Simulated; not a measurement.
## Phonon calculation of ZrS

- system: ZrS (P4/nmm, 4 atoms in the cell)
- method: DFT PBE, scalar-relativistic, plane waves, PAW

The structure was made by a generator, so it may or may not be a known phase. The run did not end well. Figures and captions count atoms from 1; the log counts them from 0 in places.

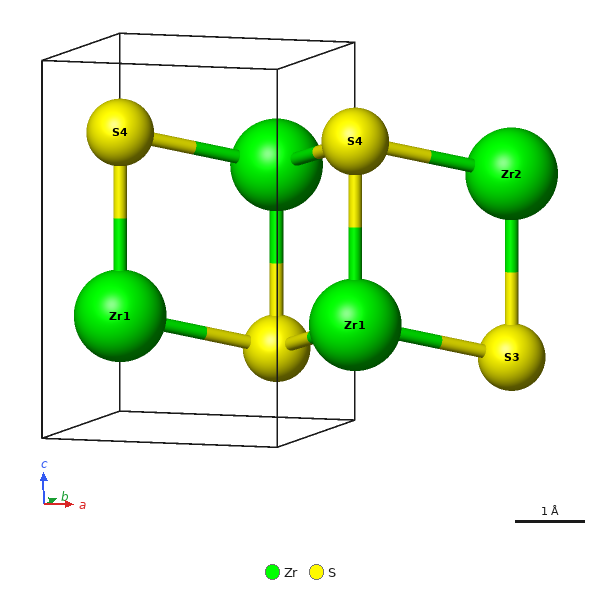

Fig. 1: The input geometry (ball-and-stick view of the cell of the calculation, repeated 2 × 1 × 1, seen slightly off an axis; atoms are numbered from 1 in the order of the input). An atom can appear more than once, as a periodic image.

Input file
```yaml
crystal:
  lattice:
    - [2.5502606242, -2.5502838882, 0.0080860057]
    - [2.5502606242, 2.5502838882, 0.0080860057]
    - [-0.0177701981, 0.0, 5.5411792336]
  atoms:
    - { symbol: Zr, position: [0.2500027497, 0.2500027497, 0.3124436418] }
    - { symbol: Zr, position: [0.7499972503, 0.7499972503, 0.6875563582] }
    - { symbol: S, position: [0.7500004645, 0.7500004645, 0.2026721577] }
    - { symbol: S, position: [0.2499995355, 0.2499995355, 0.7973278423] }
basis:
  ecutwfc: 420
kpoints:
  mp_grid: { grid: [14, 14, 8] }
hamiltonian:
  xc: pbe
scf:
  occupations: { method: fermi_dirac, width: 0.15 }
output:
  eigenvalues: true
phonons:
  method: dfpt
  eigenvectors: true
```

Run as:
```bash
dft run input.yaml --threads 1 --pin off --max-ram 2560MiB --backend cpu --events-out ev --progress --plain --runs-dir out
```

The program's output
```
Warning: 12 symmetry operations that the atoms keep within the bar at which the run's group was sought (crystal.symmetry.tolerance 1.0e-5, or twice it) were not taken beside the 4 unitary ones that the detection took (of a slab, those that keep its plane). If the more symmetric cell is meant, write the vectors of crystal.lattice to more decimals, or, with the positions in fractional coordinates, give it by lengths and angles (which lays the cell in the standard orientation, to which the deck's other Cartesian keys then refer), with the lengths that are meant to be equal typed equal, the angles likewise, and each angle that the symmetry fixes typed at its exact value (of a frozen-density pass: in the run whose state it reads). The detection then takes those 12 too, where the atoms keep them as a group. The lattice (crystal.lattice as typed, or as saved on a frozen-density pass laid at its state's geometry) misses each of them by more than the tolerance, the farthest off changing a squared length by the fraction 7.3e-5. The run does not impose them: its cell is that one, or, where this deck is also told that its lattice was moved onto its group, that cell laid onto the operations that were taken. If the cell is strained on purpose, what lies past the tolerance is rightly left out.
band count auto-derived: 23 (N_el = 36.0; filled up to band 18; 22 by the electrons, moments and atoms)
zone centre: on kpoints.mp_grid the ground state, and the responses unless they are solved on pairs of k-points, stand on 429 of the mesh's 1568 k-points, reduced under 2 symmetry operations, with k and −k counted as one. Each operation leaves every solved displacement unchanged or reverses it
Engine: dft, aarch64-unknown-linux-gnu
Pseudopotentials: kind: paw
Pseudopotential: Zr, paw, valence charge 12, recommended cutoff 420 eV (normal), Zr.paw
Pseudopotential: S, paw, valence charge 6, recommended cutoff 420 eV (normal), S.paw
Functional definition: PBE
  parameter kappa = 0.804
  parameter beta = 0.06672455060314922
  exchange = pbe_x(kappa = kappa, mu = beta*pi^2/3)
  correlation = pbe_c(beta = beta)
Crystal: 4 atoms, lattice volume = 72.079 Å³
Basis set: ecut = 420 eV, 1411 PW (Γ), exchange–correlation on 50×50×80 points (8 copies of the dense FFT grid, shifted against one another)
Bands: 23, of which v1, the nominal top of the filled ones, is band 18 counted from 1 (17 counted from 0)
Symmetry: 4 space group operations
k-points: 429 of 1568 (irreducible under 2 space group operations, time reversal used)
Non-local potential: Zr, projectors of the file, l = 0: 3, l = 1: 2, l = 2: 2, l = 3: 2
Non-local potential: S, projectors of the file, l = 0: 2, l = 1: 2, l = 2: 2
PAW form: soft (Blöchl's): semilocal exchange-correlation on the pseudo side does not see the compensation charge
PAW one-centre angular grid: Zr, 590 points (default); XC on 64 Gauss nodes
PAW one-centre angular grid: S, 110 points (default); XC on 64 Gauss nodes
Initial density: superposition of atomic densities (neutral atoms: chi_scale 0, normalization atom), corrected by the library's trained network
Initial wavefunctions: pseudopotential atomic-orbital guess
Functional: x = pbe(κ = 0.804, μ = 0.2195149727645171), c = pbe(β = 0.06672455060314922)
SCF iter   1: F=—  HF=-10177.811648 eV  |F-HF|=—  |Δ(HF+E_count)|=         —  Δρ=3.76e-3  dr2=1.00e-2  ethr=1.77e-3  ⟨swp⟩=5.7  Hψ=96062  notcnv=0
automatic band count: the SCF goes on with 28 bands, as 23 were too few: they end inside the smearing window of the response
preconditioner: auto → Kerker (q_TF=auto, 2.430 Å⁻¹)  [metal: Δε(μ)=0.002 eV  Ē_g=9.233 eV  σ=0.150 eV  W_gap=0.00  n_scr=16 (ndim 8)  ℏωp=19.6 eV  f_vac=0.000  D(μ)=2.49/eV (n_scr^D=20)]
SCF iter   2: F=—  HF=-10177.809030 eV  |F-HF|=—  |Δ(HF+E_count)|=   2.62e-3  Δρ=2.18e-3  dr2=3.83e-3  ethr=2.79e-5  ⟨swp⟩=1.4  Hψ=15902  notcnv=0
SCF iter   3: F=—  HF=-10177.809262 eV  |F-HF|=—  |Δ(HF+E_count)|=   2.32e-4  Δρ=2.87e-4  dr2=1.52e-4  ethr=1.06e-5  ⟨swp⟩=2.1  Hψ=15828  notcnv=0
SCF iter   4: F=—  HF=-10177.809253 eV  |F-HF|=—  |Δ(HF+E_count)|=   8.71e-6  Δρ=9.55e-5  dr2=1.35e-5  ethr=4.22e-7  ⟨swp⟩=2.0  Hψ=14973  notcnv=0
SCF iter   5: F=—  HF=-10177.809254 eV  |F-HF|=—  |Δ(HF+E_count)|=   4.74e-7  Δρ=2.88e-5  dr2=8.83e-7  ethr=3.76e-8  ⟨swp⟩=2.4  Hψ=15393  notcnv=0
SCF iter   6: F=—  HF=-10177.809253 eV  |F-HF|=—  |Δ(HF+E_count)|=   3.63e-7  Δρ=5.07e-6  dr2=2.11e-8  ethr=2.45e-9  ⟨swp⟩=2.6  Hψ=17391  notcnv=0
SCF iter   7: F=—  HF=-10177.809253 eV  |F-HF|=—  |Δ(HF+E_count)|=   2.63e-9  Δρ=9.33e-7  dr2=5.53e-10  ethr=5.87e-11  ⟨swp⟩=2.5  Hψ=19840  notcnv=0
SCF iter   8: F=—  HF=-10177.809253 eV  |F-HF|=—  |Δ(HF+E_count)|=  1.71e-10  Δρ=2.19e-7  dr2=2.26e-11  ethr=1.54e-12  ⟨swp⟩=2.6  Hψ=18839  notcnv=0
SCF iter   9: F=-10177.809253 eV  HF=-10177.809253 eV  |F-HF|=0.00e0  |Δ(HF+E_count)|=  1.09e-11  Δρ=4.08e-8  dr2=9.54e-13  ethr=1.00e-12  ⟨swp⟩=5.0  Hψ=41363  notcnv=0
the search or the solves at the SCF's close seem to have found levels that the self-consistency loop had missed (the run counts 2). By its estimate they hold under 1e-12 electrons; where the run keeps them, the occupations were computed again with them
SCF 1 converged in 9 iterations: F = -10177.809253 eV  dr2 = 9.54e-13
  greatest PAW one-centre occupation: 0.996 electrons in one spin orbital (limit 2), on the Zr atom at site 1 (counted from 0), in its partial waves of l = 0
```

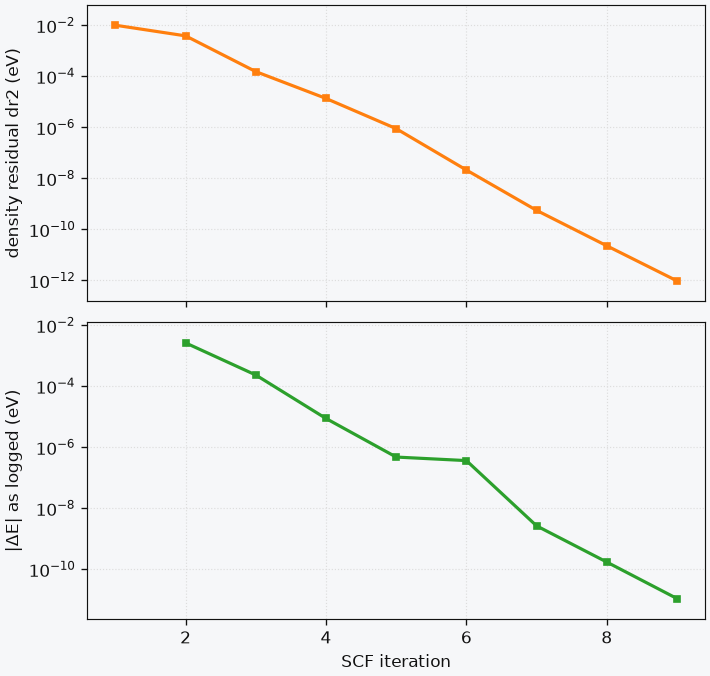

Fig. 2: Convergence of the self-consistent field: density residual dr2 and size of the energy change against the SCF iteration. The run ended after 9 iterations.

```
DFPT response loops at Γ: preconditioner auto → Kerker (q_TF=auto, 2.430 Å⁻¹) (partly filled bands, converged f_vac=0.000); β = 1.00, the filter's whole step (`scf.mixing.beta` (0.50) is not read by the response loops under this deck's `scf.mixing.preconditioner`; to damp them name `kerker` or `kerker_dos`, under which they read `scf.mixing.beta`, and type it under 1.00, their step now; both keys bind the ground state too); Broyden in place of MSR1
the run's response loops start from zero, take more passes and end by a threshold: the memory limit or budget leaves too little room for the subspace of the ground state's own states beside the solves, or none could be made (phonons.method)
```

What the run reported

```json
{"quantity": "outcome", "value": "stopped at the time limit"}
{"quantity": "space group (tolerance 0.01 Å)", "value": "P4/nmm (129)"}
{"quantity": "hardware", "value": "1 thread of Arm Neoverse V2, 128 GiB of memory available, shared host"}
{"quantity": "wall time", "value": "5 min"}
{"quantity": "peak memory", "value": "2.1 GiB"}
```

What went wrong

The run was cut off by its time limit, so the output is incomplete. Results for this metal are sensitive to the k-point mesh. The program warns: near-symmetries of the structure were not used.
